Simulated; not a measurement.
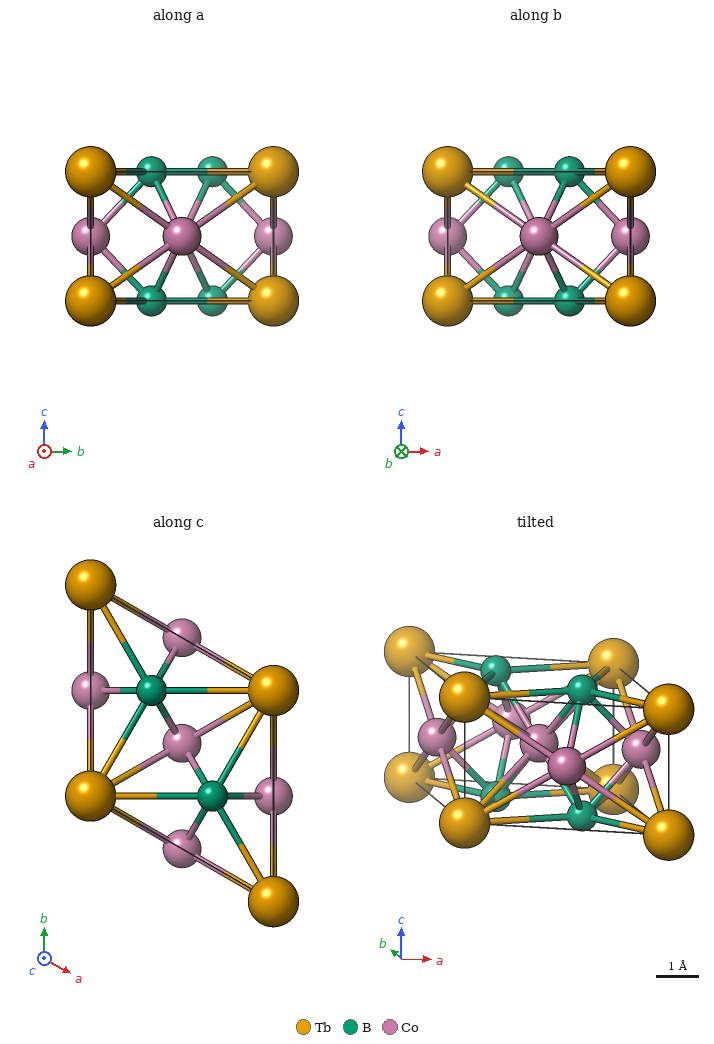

The crystal in a ball-and-stick representation, seen along the a axis, along the b axis, along the c axis and slightly off an axis. The frame is the conventional unit cell; atoms at its boundary are shown with their periodic copies.

Lattice parameters: a = 5.064 Å, b = 5.064 Å, c = 3.100 Å, α = 90.00°, β = 90.00°, γ = 120.00°.

Q: Convert the drawing into a table of Wyckoff sites.

A: Space group P6/mmm (No. 191).
```tsv
atom	site	x	y	z
Tb	1a	0.0000	0.0000	0.0000
B	2c	0.3333	0.6667	0.0000
Co	3g	0.5000	0.0000	0.5000
```

Where the cell comes from: a generated cell, made by putting these elements into a known structure type (the compound may or may not exist in this form). No relaxation was applied. It was run through an electronic-structure code as a DFT input.

At this level of theory the cell isn't at rest (stretched, at -11 GPa), so its distances can differ from those at equilibrium, the more so the softer the solid.

Run time: the run behind this (12 atoms in its input) took 5 min of wall time on 2 threads (processor not recorded). The program was a development build.
